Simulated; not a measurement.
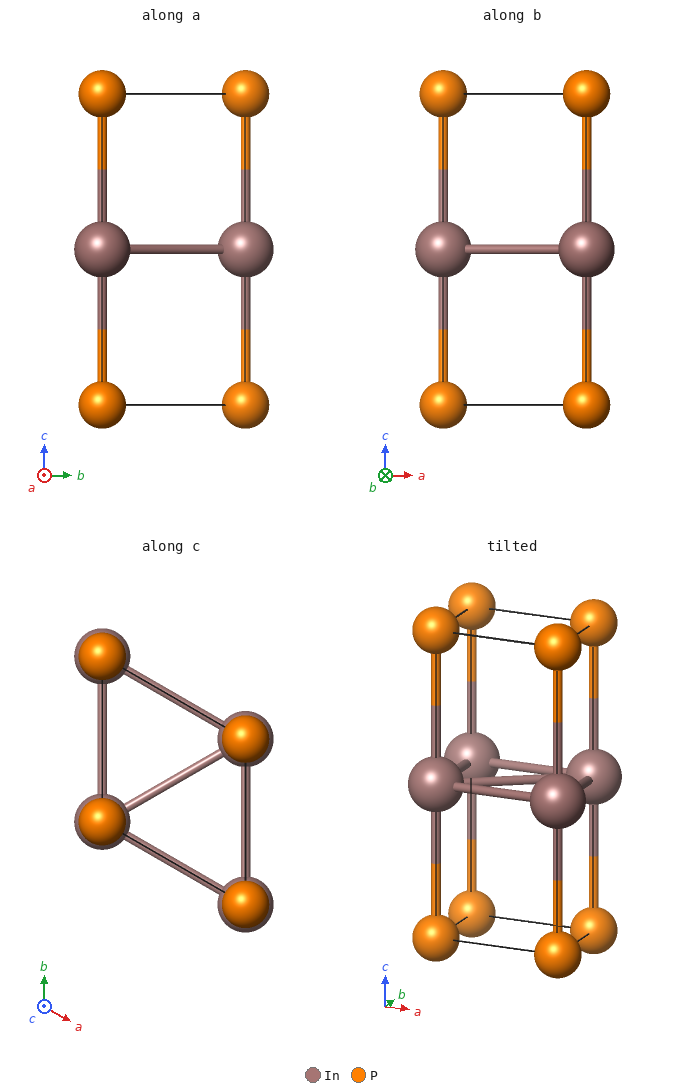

The figure gives a ball-and-stick picture of the atoms, viewed along the a axis, along the b axis, along the c axis and slightly off an axis. The lines enclose the conventional unit cell; boundary atoms appear with their images.

Lattice parameters: a = 2.953 Å, b = 2.953 Å, c = 5.552 Å, α = 90.00°, β = 90.00°, γ = 120.00°. Put a along x and b in the xy plane.

**Turn the picture into a POSCAR file.**

```
In P
1.0
     2.953    0.000    0.000
    -1.476    2.557    0.000
     0.000    0.000    5.552
In P
1 1
Direct
  0.0000 0.0000 0.5000
  0.0000 0.0000 0.0000
```

The model was built from a random cell made by a generator, so it need not be a real form of the compound. This is the structure after a relaxation with DFT PBE, scalar-relativistic, plane waves, PAW.

The PBE cell relaxation behind this (2 atoms in its input) took 60 s (wall time) on one thread of AMD EPYC 7R43 (Zen 3), with a peak memory of 0.55 GiB. The host was shared, and the program was a development build.
